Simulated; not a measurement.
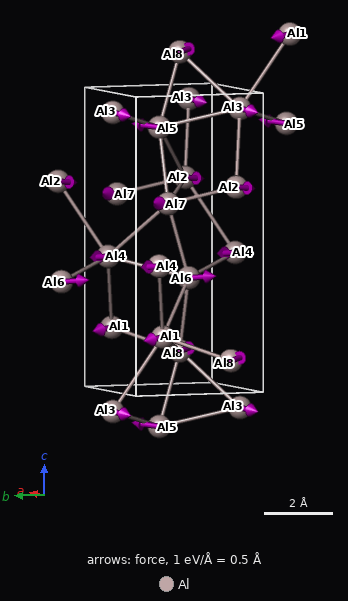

Starting geometry of crystalline Al (a generated structure, set up in P4_3) (coarse preliminary run) with the computed forces as purple arrows. Style: ball-and-stick. Shown: the cell of the calculation, from a free direction.

Theory: DFT PBE, scalar-relativistic, plane waves, PAW. Settings: plane-wave cutoff 420 eV; k-point mesh 4 × 4 × 2; occupations gaussian; smearing width 0.1 eV; no spin polarisation; cell and atoms relaxed; force threshold 0.04 eV/Å; at most 70 steps.

**What follows when this structure is relaxed?**

It isn't relaxed: the largest force vector, on Al atoms, is 1.88 eV/Å. The final displacements follow the starting forces only in part (cosine between the two patterns 0.48). The largest moves relative to the cell, 1.00 Å, are those of Al5, Al6, Al7 and Al8. Al6 goes roughly along [−3 −3 1]. The volume changes by −8.0 %, with a = b 4.032 → 4.002 Å (−0.7 %), c 8.831 → 8.245 Å (−6.6 %). Among the contacts that change: Al5–Al7 4.035 → 2.873 Å, Al1–Al3 3.553 → 2.873 Å, Al1–Al5 3.530 → 2.875 Å, Al1–Al5 (another image) 3.510 → 2.873 Å. Bond angles that change, for instance: Al3–Al1–Al6 132.2° → 179.9°, Al6–Al1–Al8 107.3° → 60.5°, Al3–Al1–Al8 82.7° → 119.5°. The space group (tolerance 0.01 Å) goes from P4_3 (No. 78) to I4/mmm (No. 139). Over 10 accepted moves (13 points after the start) the energy falls by 650 meV per atom. The largest force component goes from 1.5 to 0.0048 eV/Å. The pressure goes from 16.31 to −0.05 GPa. The line search rejected the trial steps at points 8, 9 of the run, counted from 0. At 1 point the geometry stayed and the basis and grid were re-selected for the new cell (energy shift of 0.3 meV per atom at most each time).

Limits of the set-up: the k-point mesh may be coarse for a cell with partly filled bands.

Time and hardware: the PBE cell relaxation behind this (8 atoms in its input) needed 45 s of wall time on one thread of Arm Neoverse V1, with a peak memory of 0.31 GiB. The command was `dft run input.yaml --threads 1 --pin off --max-ram 2560MiB --backend cpu --events-out ev --progress --plain --runs-dir out`. The host was shared with other jobs. The program was a development build.
